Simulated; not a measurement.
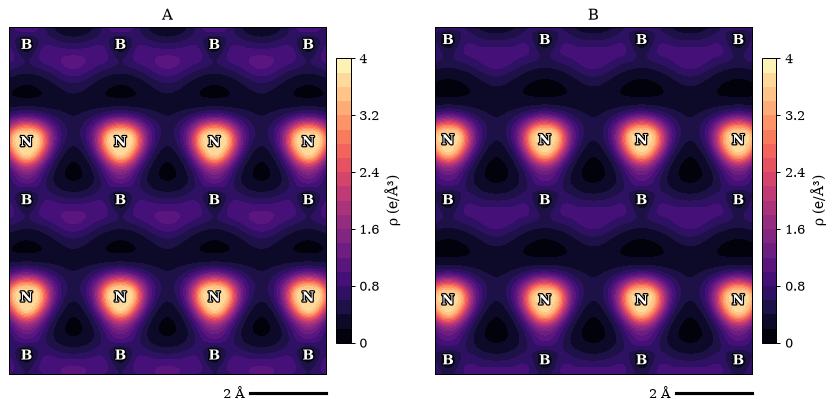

BN. The valence charge density (pseudo) of two cells that differ in size, on the (100) plane of each (indices in the axes of the calculation cell), at one length scale and on one colour scale: B has 5.9 Å³ an atom and A 5.4.

Method: DFT, HSE06, plane waves, PAW.

The larger cell:

```yaml
crystal:
  lattice:
    - [2.54395, 0.00000, 0.00000]
    - [-1.27197, 2.20313, 0.00000]
    - [0.00000, 0.00000, 4.20782]
  atoms:
    - { symbol: B, position: [0.33333, 0.66667, 0.00020] }
    - { symbol: B, position: [0.66667, 0.33333, 0.50020] }
    - { symbol: N, position: [0.33333, 0.66667, 0.37480] }
    - { symbol: N, position: [0.66667, 0.33333, 0.87480] }
```

The smaller cell: a = 2.468 Å, b = 2.468 Å, c = 4.082 Å, α = 90.00°, β = 90.00°, γ = 120.00°.

Question: What changes from the larger cell to the smaller?

Answer: From the larger cell to the smaller, B–N goes from 1.58 to 1.53 Å, and the density at its midpoint from 1.4 to 1.6 e/Å³; the pressure goes from −4.5 to 37 GPa; the Kohn–Sham gap goes from 6.5 eV to 6.3 eV.

Two timed runs behind this (HSE06 single point; inputs of 4 atoms) needed 1.9 min of wall time each, on one NVIDIA H100 GPU, with 2 threads of AMD EPYC 7R13 (Zen 3). The hosts were shared, so the times are rough. The program was a development build.
